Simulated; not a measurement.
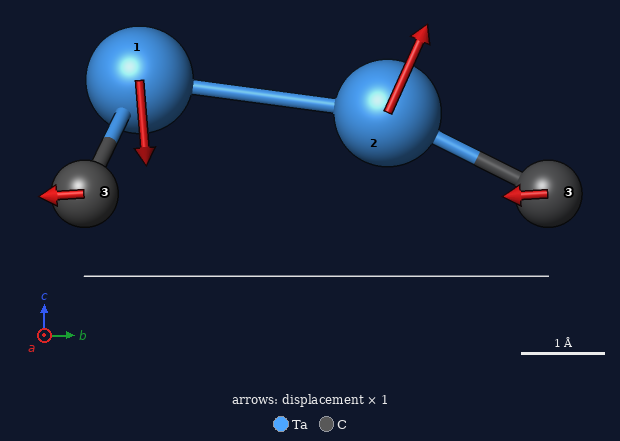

A relaxation of a free-standing layer of Ta2C (a generated structure, set up in Cm) (coarse preliminary run). The starting structure is drawn; red arrows show the displacements (the part carried along by the change of the cell is left out), at their true length.

Style: ball-and-stick. Shown: the 2 × 1 repeat of the cell, outlined in the plane, without the vacuum, along the a axis.

All numbers below come from an electronic-structure code, DFT PBE, scalar-relativistic, plane waves, PAW.

Input
```yaml
crystal:
  lattice:
    - [3.105901, 0.0, 0.0]
    - [-1.55295, 5.630439, 0.0]
    - [0.0, 0.0, 16.0]
  atoms:
    - { symbol: Ta, position: [0.55928891, 0.11857783, 0.5432241] }
    - { symbol: Ta, position: [0.8267559, 0.6535118, 0.51801572] }
    - { symbol: C, position: [7.718e-05, 0.00015436, 0.4567759] }
  periodic: [true, true, false]
basis:
  ecutwfc: 420
kpoints:
  mp_grid: { grid: [6, 6, 1] }
hamiltonian:
  xc: pbe
scf:
  occupations: { method: gaussian, width: 0.1 }
  lower_state_search: "off"
output:
  forces: true
  stress: true
  eigenvalues: true
relax:
  adjacent_minimum: "off"
  f_tol: 0.04
  max_steps: 70
  cell: { stress_2d_tol: 0.16 }
```

Command:
```bash
dft run input.yaml --threads 1 --pin off --max-ram 2560MiB --backend cpu --events-out ev --progress --plain --runs-dir out
```

### What happened in the run?

Ta2 moves most relative to the cell and the layer's centre: 1.20 Å at 24° to the normal (+c side). Largest moves by element: Ta 1.20 Å, C 0.58 Å. In the plane the drawn cell goes a 6.212 → 7.115 Å (+14.5 %), b 5.841 → 3.554 Å (−39.1 %). Near-neighbour distances that change, for instance: Ta1–C3 5.153 → 2.084 Å, Ta1–Ta1 3.106 → 3.558 Å, Ta1–Ta2 3.071 → 2.699 Å, Ta1–Ta2 (another image) 3.039 → 2.700 Å. New near contacts form, among them: Ta1–C3 (5.15 → 2.08 Å). Bond angles that change, for instance: Ta2–Ta1–Ta2 145.9° → 82.3°, Ta2–Ta1–C3 90.9° → 119.2°, C3–Ta1–C3 90.6° → 117.3°. The energy falls by 3.945 eV per cell of the calculation in 25 accepted moves (29 points after the start). Largest force component: 3.7 eV/Å at the start, 0.035 eV/Å at the end. The line search rejected the trial steps at points 6, 18 of the run, counted from 0. The SCF was repeated twice at an unchanged geometry on a basis and grid sized afresh for the cell, which shifted the energy by 6.3 meV per cell of the calculation at most. The program noted that it reset the height of the cell.

The PBE cell relaxation behind this (3 atoms in its input) took 15 min of wall time on one thread of Intel Xeon at 2.5 GHz (Skylake/Cascade Lake), with a peak memory of 0.58 GiB. The host was shared with other jobs. The program was a development build.
